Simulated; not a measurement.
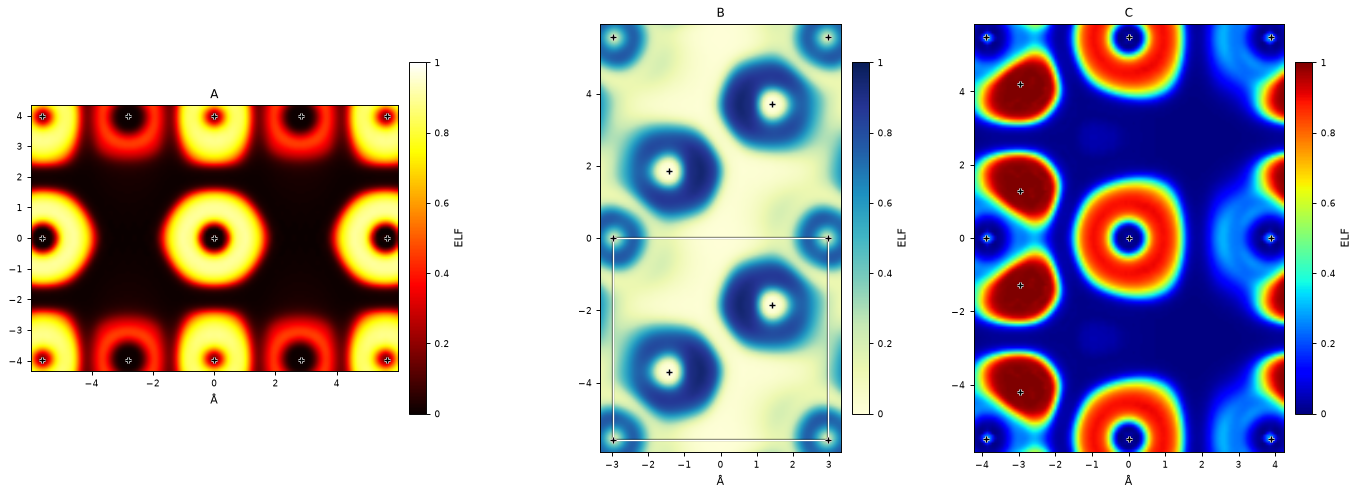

The electron localisation function of 3 systems, each on a plane through atoms (crosses mark nuclei in the plane).

Level of theory: DFT, r2SCAN+rVV10, plane waves, PAW.

System 1: CsGaH4, the (101) plane of the conventional cell. Space group F-43m; a cell that goes back to a database of computed crystals (as listed there, or changed since), not necessarily the ambient phase; started from the KBH4-216 prototype, which need not be the ambient phase.

System 2: CsPbCl3, the (011) plane of the standardised cell. Space group R3m; a cell that goes back to a database of computed crystals (as listed there, or changed since), not necessarily the ambient phase; started from the KNbO3-160 prototype, which need not be the ambient phase.

```xyz
5
Lattice="3.9820 -2.2990 -3.2533 0.0000 4.5980 -3.2533 3.9820 2.2990 3.2533" Properties=species:S:1:pos:R:3 pbc="T T T"
Cs    3.9820    2.2990   -1.6267
Pb    3.9820    2.2990    3.2482
Cl    1.9932    1.1508    1.6192
Cl    5.9709    1.1508    1.6192
Cl    3.9820    4.5956    1.6192
```

System 3: MoS2, the (110) plane of the conventional cell. Space group P-3m1; started from the 1T (CdI2) bulk prototype, which need not be the ambient phase; computed without spin polarisation.

```yaml
crystal:
  lattice:
    - [3.21972, 0.00000, 0.00000]
    - [-1.60986, 2.78836, 0.00000]
    - [0.00000, 0.00000, 5.95089]
  atoms:
    - { symbol: Mo, position: [0.00000, 0.00000, 0.00000] }
    - { symbol: S, position: [0.33333, 0.66667, 0.25983] }
    - { symbol: S, position: [0.66667, 0.33333, 0.74017] }
```

Match each panel to its system.

Answer. Panel A is system 2, CsPbCl3: the plane holds Cs, Pb and Cl. Pb–Cl (2.82 Å): the ELF peaks at about 0.85 in the valence shell of Cl, 0.8 Å from its nucleus, and drops to about 0.15 between the two atoms. Panel B is system 3, MoS2: the plane holds Mo and S. Mo–S (2.42 Å): the ELF peaks at about 0.85 in the valence shell of S, 0.8 Å from its nucleus, and is about 0.40 at the midpoint. Panel C is system 1, CsGaH4: the plane holds Cs, Ga and H. Ga–H (1.58 Å): the ELF climbs to about 1 towards the hydrogen.

Wall time of the runs: r2SCAN+rVV10 single point (5 atoms), 28 s; r2SCAN+rVV10 relaxation (2 runs, 3 to 6 atoms), 25 to 35 s each. They ran on 2 threads of Arm Neoverse V1 or Arm Neoverse V2. Launch command: `dft run input.yaml --threads 2 --pin off --max-ram 2211MiB --backend cpu --events-out ev --progress --plain --runs-dir out`. Each time covers all that its run computed. The hosts were shared, so the times are rough. The program was a development build.
